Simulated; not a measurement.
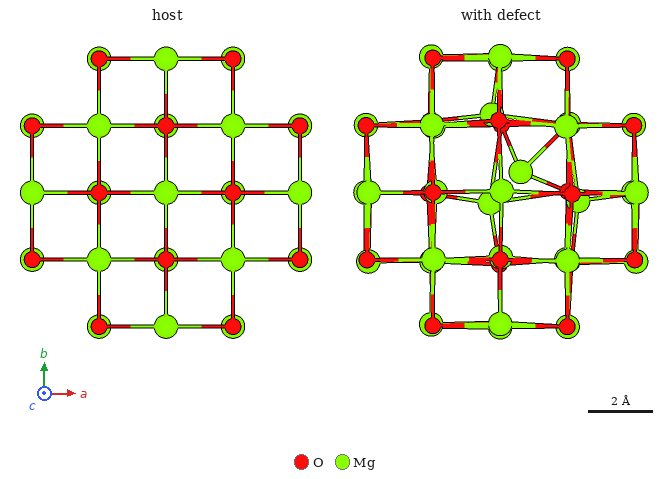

Left: perfect MgO. Right: the same region with one point defect, after relaxing the atoms in a supercell of 64 sites. Style: ball-and-stick. Shown: the atoms within 5.4 Å of one point, in a slice 5.0 Å thick across the line of sight, along the c axis.

Level of theory: DFT, PBEsol, PAW, plane waves. (plane-wave cutoff 420 eV; k-point mesh 1 × 1 × 1; mesh shifted by (0.25, 0.25, 0.25); collinear spin) Fermi-Dirac smearing of 0.01 eV. A uniform background neutralises the charged cell. The axes drawn are those of the host's conventional cell.

Q: What kind of defect was made?

A: An oxygen atom is replaced by magnesium.

The charge state of the cell is −1.

Q: How does the lattice respond?

A: In the host the O atom has 6 Mg at 2.11 Å; the Mg atom ends with 3 O at 2.14 to 2.21 Å, 3 Mg at 2.25 Å. Of the host's atoms, a magnesium atom moves furthest from its site, by 0.58 Å. The Mg atom itself moves about 1.15 Å from where it was put, the exact value depending on how a shift of the host is counted. The cell's net moment is 1.00 μB.

Limits of the set-up: the periodic images lie only 8.4 Å apart, so the values are limited by the cell's size; the cell is charged, on a uniform background, and energies carry no finite-size correction.

Cost: the PBEsol relaxation behind this (64 atoms in its input) needed 17 s (wall time) on one NVIDIA GB200 GPU, with 8 threads of Arm Neoverse V2. The command was `dft run in.yaml --threads 8 --pin off --max-ram 118750MiB --runs-dir r --events-out ev --progress --plain --backend cuda --devices 0, --max-vram 170GiB`. The machine was shared, and the program was a development build.
